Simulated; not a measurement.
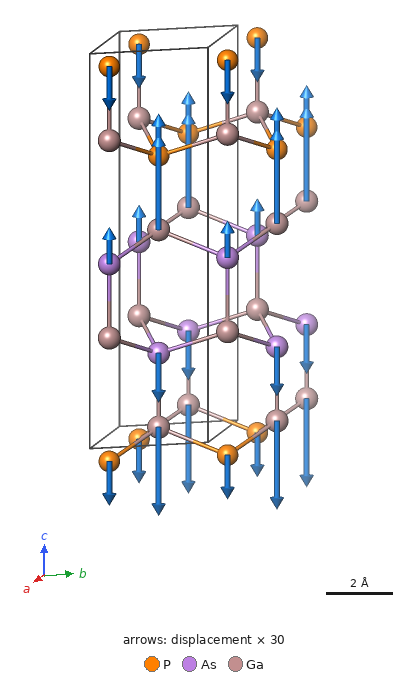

This is a relaxation of a crystal of Ga2AsP (a generated structure, set up in P3m1). The starting structure is drawn; blue arrows show the displacements (the part carried along by the change of the cell is left out), 30 times their true length.

The picture is a ball-and-stick view of the cell of the calculation, repeated 2 × 2 × 1 with one cell outlined, seen slightly off an axis.

Method: DFT, PBE, plane waves, PAW. Settings: plane-wave cutoff 420 eV; k-point mesh 12 × 12 × 2; occupations fermi dirac; smearing width 0.02 eV; no spin polarisation; cell and atoms relaxed; force threshold 0.005 eV/Å.

Atoms of which element are displaced furthest, and by how much?

Answer. Gallium: up to 0.10 Å, against 0.05 Å for arsenic.

Describe the change and its energy.

Answer. The energy falls by 134 meV per atom in 6 accepted moves (8 points after the start). The largest force component goes from 0.88 to 0.00036 eV/Å. The pressure goes from 14.70 to 0.00 GPa. At 2 points the geometry stayed and the basis and grid were re-selected for the new cell (energy shift of 1.2 meV per atom at most each time). The largest move relative to the cell is that of a Ga atom, 0.10 Å along +c. By element the largest moves are Ga 0.10 Å, As 0.05 Å, P 0.05 Å. The volume changes by +16.2 %, with a = b 3.782 → 3.964 Å (+4.8 %), c 12.353 → 13.072 Å (+5.8 %). Some distances before and after: As–Ga 2.316 → 2.485 Å, As–Ga 2.316 → 2.452 Å, Ga–P 2.316 → 2.415 Å, Ga–P 2.316 → 2.395 Å. The space group stays P3m1 (No. 156).

Cost: the PBE relaxation behind this (8 atoms in its input) took 93 s of wall time on 2 threads of AMD EPYC 7R13 (Zen 3), with a peak memory of 0.76 GiB. Launch command: `dft run input.yaml --threads 2 --pin off --max-ram 29491MiB --backend cpu --events-out ev --progress --plain --runs-dir out`. The host was shared, so the time is rough. The program was a development build.
